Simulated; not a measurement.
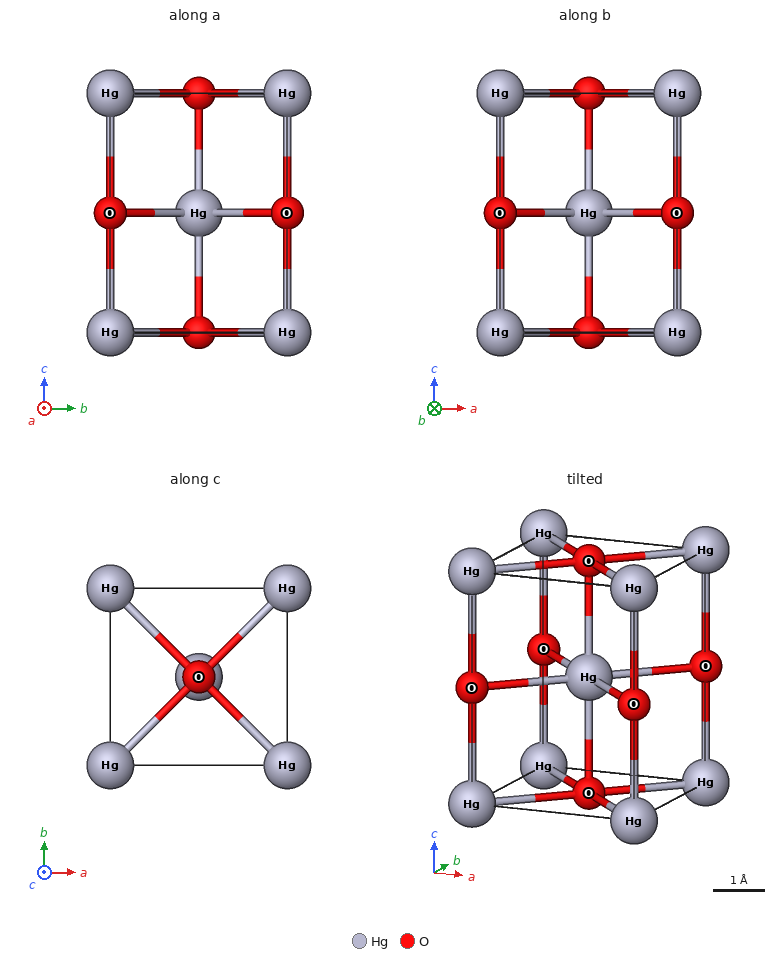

This ball-and-stick model is shown along the a axis, along the b axis, along the c axis and slightly off an axis. One conventional unit cell is framed, with atoms on its boundary repeated.

Lattice parameters: a = 3.534 Å, b = 3.534 Å, c = 4.774 Å, α = 90.00°, β = 90.00°, γ = 90.00°.

### Transcribe the picture into a table of Wyckoff sites.

Space group I4/mmm (No. 139).
| atom | site | x | y | z |
| --- | --- | --- | --- | --- |
| Hg | 2a | 0.0000 | 0.0000 | 0.0000 |
| O | 2b | 0.0000 | 0.0000 | 0.5000 |

Starting structure: a structure type filled with these elements by a generator (whether the compound takes this form wasn't checked). The cell was then strained or its atoms displaced on purpose. It went into a calculation with the program.

Time and hardware: the run behind this (2 atoms in its input) took 60 s of wall time on one thread (processor not recorded). The program was a development build.
